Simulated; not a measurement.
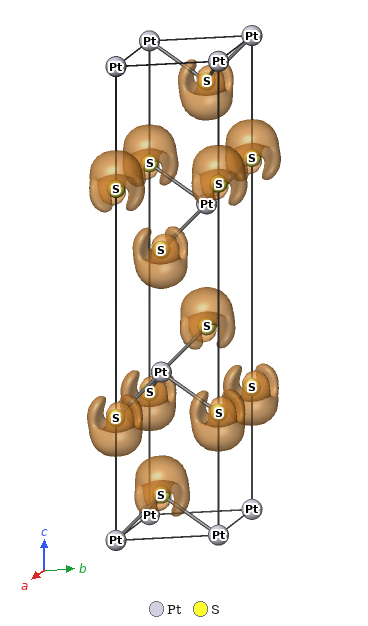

*PtS$_{2}$. Isosurface of the electron localisation function at 0.8 (orange), seen slightly off an axis. Core shells and regions of very low density are left out. Sticks mark near contacts.*

Space group R-3m; started from the CdCl2 (3R octahedral) bulk prototype, which need not be the ambient phase; computed pressure about 3 GPa in this cell.

Theory: DFT, PBE, plane waves, PAW.

In a PAW calculation such maps are meaningful between the atoms, not at the nuclei.

The calculation's input:

```
crystal:
  lattice:
    - [1.7644428793, 1.0187015713, 5.5230471123]
    - [-1.7644428793, 1.0187015713, 5.5230471123]
    - [0.0, -2.0374031427, 5.5230471123]
  atoms:
    - { symbol: Pt, position: [0.0, 0.0, 0.0] }
    - { symbol: S, position: [0.2583047974, 0.2583047974, 0.2583047974] }
    - { symbol: S, position: [0.7416952026, 0.7416952026, 0.7416952026] }
kpoints:
  mp_grid: { grid: [8, 8, 8] }
  band_path:
    path:
      - [[0.0, 0.0, 0.0], [0.5, 0.5, 0.5], [0.8106532212019, 0.1893467787981, 0.5]]
      - [[0.5, -0.1893467787981, 0.1893467787981], [0.5, -8.85143503123e-17, 1.750413906982e-17], [0.0, 0.0, 0.0], [0.344673389399, -0.344673389399, -7.867860172617e-18]]
      - [[0.655326610601, -1.063497077032e-16, 0.344673389399], [0.5, -3.567071478178e-17, 0.5], [0.0, 0.0, 0.0]]
    npoints: 10
hamiltonian:
  xc: pbe
scf:
  occupations: { method: fermi_dirac, width: 0.02 }
  n_extra_bands: 4
output:
  forces: true
  stress: true
  eigenvalues: true
  write_density: true
  write_potential: true
  elf: true
  volumetric_format: npy
```

Run with:

```sh
dft run input.yaml --threads 2 --pin off --max-ram 2211MiB --backend cpu --events-out ev --progress --plain --runs-dir out
```

Below, planes, directions and counts refer to the conventional cell (a = 3.53 Å, b = 3.53 Å, c = 16.57 Å, α = 90.00°, β = 90.00°, γ = 120.00°).

Question: Identify the bonds, lone pairs and shells in this picture.

Answer: At this value the surface marks out six regions wrapped around S (the valence shell of each), counted in one cell of 9 atoms. Any copies at cell faces, edges or corners count once.

Values along some short contacts:
Pt–S (2.39 Å): the ELF peaks at about 0.85 in the valence shell of S, 0.8 Å from its nucleus, and is about 0.45 at the midpoint.

Question: Metal or insulator at this level of theory?

Answer: It is gapped, with a Kohn–Sham gap of 1.1 eV at the computed k-points, an upper bound to the gap of this method.

Cost: the PBE band structure behind this (3 atoms in its input) took 3.9 s of wall time on 2 threads of Arm Neoverse V1, with a peak memory of 0.35 GiB. The host was shared with other jobs. The program was a development build.
